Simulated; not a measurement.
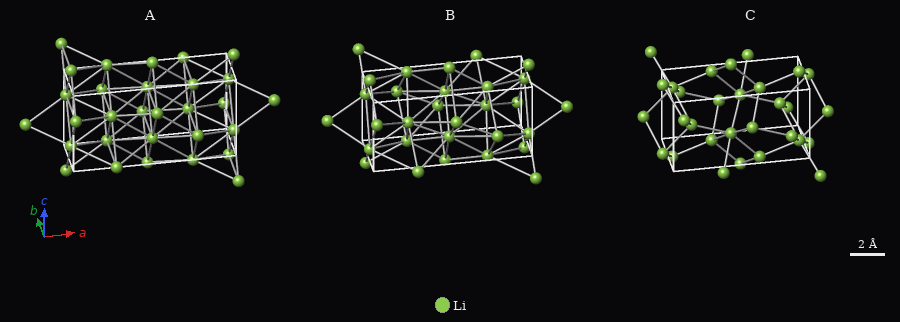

3 geometries from one relaxation of a crystal of Li (a generated structure, set up in Pnma), in shuffled order. Style: ball-and-stick. Shown: the cell of the calculation, from a free direction.

The calculation used DFT PBE, scalar-relativistic, plane waves, PAW. Settings: plane-wave cutoff 420 eV; k-point mesh 6 × 10 × 8; occupations gaussian; smearing width 0.1 eV; no spin polarisation; cell and atoms relaxed; force threshold 0.01 eV/Å; at most 80 steps.

> Order the frames from highest to lowest energy.

C, B, A. They are steps 0, 4, 14, at +1.929 eV per cell of the calculation, +0.446 eV per cell of the calculation relative to the last. The largest moves relative to the cell, 1.00 Å, are those of Li atoms. Cell: a 8.266 → 9.862 Å (+19.3 %), b 3.825 → 3.120 Å (−18.4 %), c 4.802 → 5.258 Å (+9.5 %). Volume +6.6 %. Near-neighbour distances that change, for instance: Li–Li 3.978 → 3.051 Å, Li–Li 3.878 → 3.034 Å, Li–Li 3.825 → 3.120 Å, Li–Li 2.527 → 3.047 Å. Bond angles that change, for instance: Li–Li–Li 176.6° → 119.7°, Li–Li–Li 102.3° → 60.2°, Li–Li–Li 77.7° → 119.8°. The space group, which depends on the tolerance, stays Pnma (No. 62). The energy falls by 1.929 eV per cell of the calculation in 12 accepted moves (14 points after the start). Largest force component: 0.31 eV/Å at the start, 0.0094 eV/Å at the end. Pressure: 2.01 GPa at the start and −0.01 GPa at the end. At 2 points the geometry stayed and the basis and grid were re-selected for the new cell (energy shift of 2.7 meV per cell of the calculation at most each time).

The PBE cell relaxation behind this (8 atoms in its input) needed 5.5 min (wall time) on one thread of Arm Neoverse V1, with a peak memory of 0.58 GiB. Launch command: `dft run input.yaml --threads 1 --pin off --max-ram 2560MiB --backend cpu --events-out ev --progress --plain --runs-dir out`. The host was shared, so the time is rough. The program was a development build.
